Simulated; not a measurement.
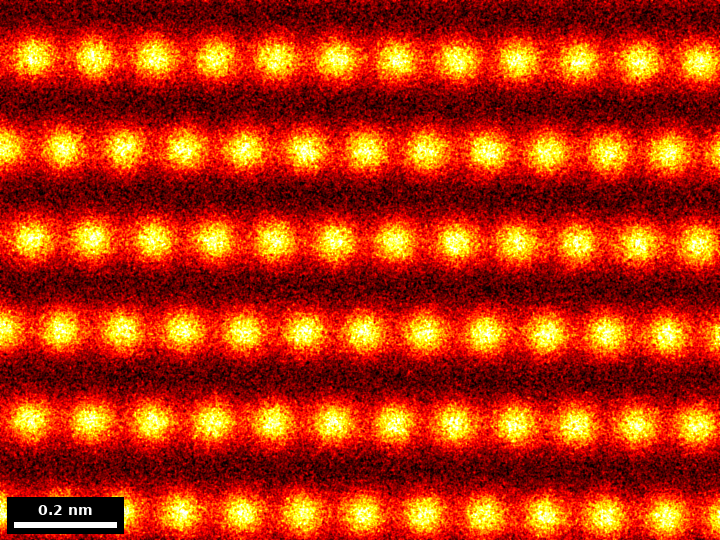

Integrated-DPC-like image of Si (Pm-3m, No. 221) along [221]. Simulated as the projected potential of neutral atoms (B = 0.5 Å²) blurred by a 0.50 Å probe, the thin-sample limit of integrated differential phase contrast. Shot noise was added. Model: the input geometry of a calculation; the starting structure was generated, so it need not be a known form of this composition.

Question: Interpret the image.

Answer: The columns repeat on a centred rectangular net of 1.18 × 3.53 Å (plane group c2mm). All columns are alike (Si). The shortest distance between visible columns is 1.18 Å in projection. Along the beam the structure repeats every 7.50 Å (by the cell; the image doesn't show it).

Run time: the run behind this took 1 s of wall time on 2 threads (processor not recorded). The program was a development build.
